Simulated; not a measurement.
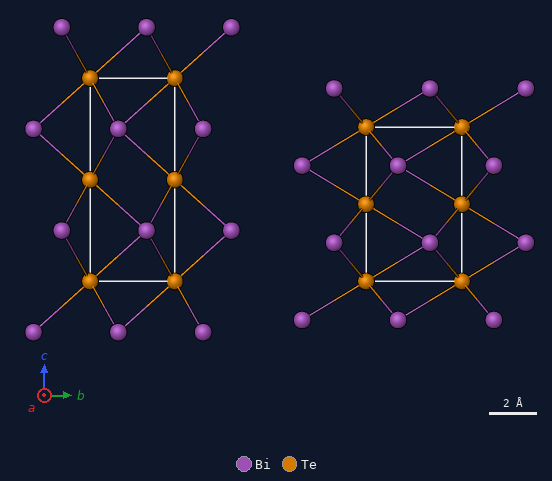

Two geometries of a crystal of BiTe (built on the antiNiAs type), drawn at one scale. One is the start of a relaxation, the other its converged end. A ball-and-stick model of the cell of the calculation, seen along the a axis.

Method: DFT PBE, scalar-relativistic, plane waves, PAW. (plane-wave cutoff 420 eV; k-point mesh 8 × 8 × 6; occupations gaussian; smearing width 0.05 eV; no spin polarisation; cell and atoms relaxed; force threshold 0.01 eV/Å; at most 60 steps)

**Which of the two is the end point?**

The left one is the relaxed one. The energy falls by 262 meV per atom in 10 accepted moves (13 points after the start). All forces vanish by symmetry, so only the cell relaxes. The pressure goes from 5.08 to 0.01 GPa. The line search rejected the trial step at point 7 of the run, counted from 0. At 2 points the geometry stayed and the basis and grid were re-selected for the new cell (energy shift of 22.6 meV per atom at most each time). No atom moves by more than 0.005 Å relative to the cell. Cell: a = b 4.745 → 4.195 Å (−11.6 %), c 6.614 → 8.712 Å (+31.7 %). Volume +2.9 %. Some distances before and after: Te–Te 3.307 → 4.356 Å, Bi–Te 3.200 → 3.257 Å. Bond angles that change, for instance: Te–Bi–Te 62.2° → 83.9°, Bi–Te–Bi 84.3° → 99.8°, Te–Bi–Te 95.7° → 80.2°. The space group stays P6_3/mmc (No. 194).

Cost: the PBE cell relaxation behind this (4 atoms in its input) took 67 s of wall time on 2 threads of Arm Neoverse V2, with a peak memory of 0.5 GiB. Command: `dft run input.yaml --threads 2 --pin off --max-ram 2662MiB --backend cpu --events-out ev --progress --plain --runs-dir out`. The host was shared with other jobs. The program was a development build.
